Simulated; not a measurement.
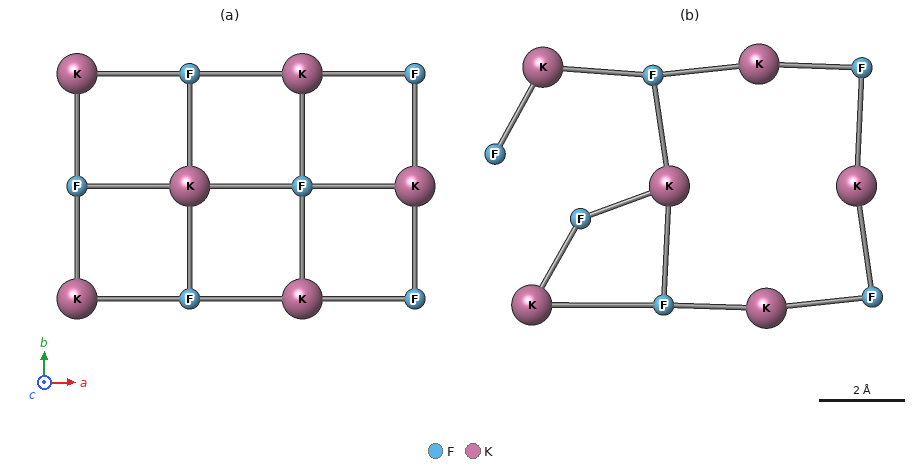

Left: perfect KF. Right: the same region with a pair of point defects, after relaxing the atoms in a supercell of 64 sites. The picture is a ball-and-stick view of the atoms within 5.4 Å of one point, in a slice 4.2 Å thick across the line of sight, seen along the c axis.

Computed with DFT, PBEsol, PAW, plane waves. Set-up: plane-wave cutoff 420 eV; k-point mesh 1 × 1 × 1; mesh shifted by (0.25, 0.25, 0.25); no spin polarisation. Fermi-Dirac smearing of 0.01 eV. The axes drawn are those of the host's conventional cell.

> What kind of defect was made?

A fluorine atom is replaced by potassium and a potassium atom is replaced by fluorine, the two sites 2.7 Å apart.

The charge state of the cell is 0.

> How does the lattice respond?

In the host the F atom has 6 K at 2.65 Å; the K atom ends with 4 F at 2.23 to 2.65 Å. In the host the K atom has 6 F at 2.65 Å; the F atom ends with 4 K at 2.23 to 2.58 Å, 1 F at 2.52 Å. Of the host's atoms, a fluorine atom moves furthest from its site, by 1.25 Å. The K atom itself moves about 2.20 Å from where it was put, the exact value depending on how a shift of the host is counted. The F atom itself moves about 1.81 Å from where it was put, the exact value depending on how a shift of the host is counted.

Cost: the PBEsol relaxation behind this (64 atoms in its input) needed 18 s (wall time) on one NVIDIA GB300 GPU, with 8 threads of Arm Neoverse V2. Command: `dft run in.yaml --threads 8 --pin off --max-ram 118750MiB --runs-dir r --events-out ev --progress --plain --backend cuda --devices 0,`. The machine was shared, so the time is rough. The program was a development build.
